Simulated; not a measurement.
```cif
data_structure
_symmetry_space_group_name_H-M 'P 1'
_symmetry_Int_Tables_number 1
_cell_length_a 14.7483
_cell_length_b 3.9668
_cell_length_c 6.8638
_cell_angle_alpha 90.000
_cell_angle_beta 117.676
_cell_angle_gamma 90.000
_cell_volume 355.61
loop_
_atom_site_label
_atom_site_type_symbol
_atom_site_fract_x
_atom_site_fract_y
_atom_site_fract_z
_atom_site_occupancy
P1 P 0.99839 0.00000 0.66411 1
P2 P 0.49839 0.50000 0.66411 1
P3 P 0.75151 0.50000 0.58528 1
P4 P 0.25151 0.00000 0.58528 1
Ga1 Ga 0.81340 0.00000 0.48520 1
Ga2 Ga 0.31340 0.50000 0.48520 1
Ga3 Ga 0.56652 0.50000 0.40704 1
Ga4 Ga 0.06652 0.00000 0.40704 1
As1 As 0.50123 0.00000 0.16933 1
As2 As 0.00123 0.50000 0.16933 1
As3 As 0.74802 0.00000 0.08070 1
As4 As 0.24802 0.50000 0.08070 1
Ga5 Ga 0.81208 0.50000 0.97319 1
Ga6 Ga 0.31208 0.00000 0.97319 1
Ga7 Ga 0.55885 0.00000 0.88514 1
Ga8 Ga 0.05885 0.50000 0.88514 1
```

Space group Cm; started from the ordered alloy on wurtzite lattice prototype, which need not be the ambient phase.

Computed with DFT, PBE, plane waves, PAW.

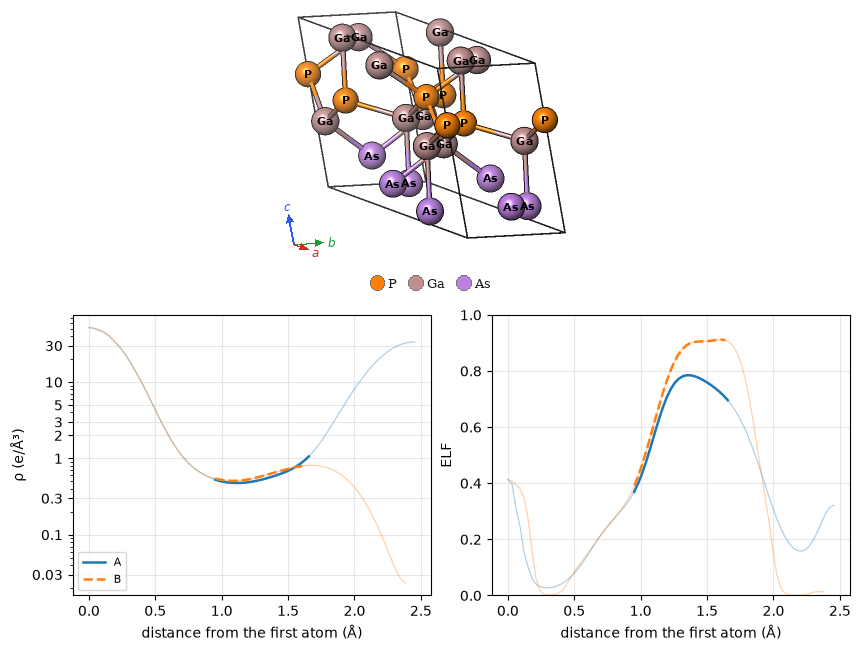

Ga₂AsP. Valence electron density and ELF along straight lines between neighbouring atoms. Thin, pale parts lie inside the atomic spheres. The structure is drawn too.

In a PAW calculation such maps are meaningful between the atoms, not at the nuclei.

Which curve belongs to which contact (Ga–As and Ga–P)? The first atom named is at distance zero.

Curve A: Ga–As (2.45 Å): ρ at the midpoint is about 0.5 e/Å³; the ELF peaks at about 0.80 between the atoms: a shared electron pair. Curve B: Ga–P (2.38 Å): ρ is about 0.53 e/Å³ halfway; the ELF peaks at about 0.90 in the valence shell of P, 0.8 Å from its nucleus, and is about 0.75 at the midpoint.

The PBE relaxation behind this (8 atoms in its input) took 1.7 min (wall time) on 4 threads of Arm Neoverse V1, with a peak memory of 0.81 GiB. Launch command: `dft run input.yaml --threads 4 --pin off --max-ram 6451MiB --backend cpu --events-out ev --progress --plain --runs-dir out`. The host was shared with other jobs. The program was a development build.
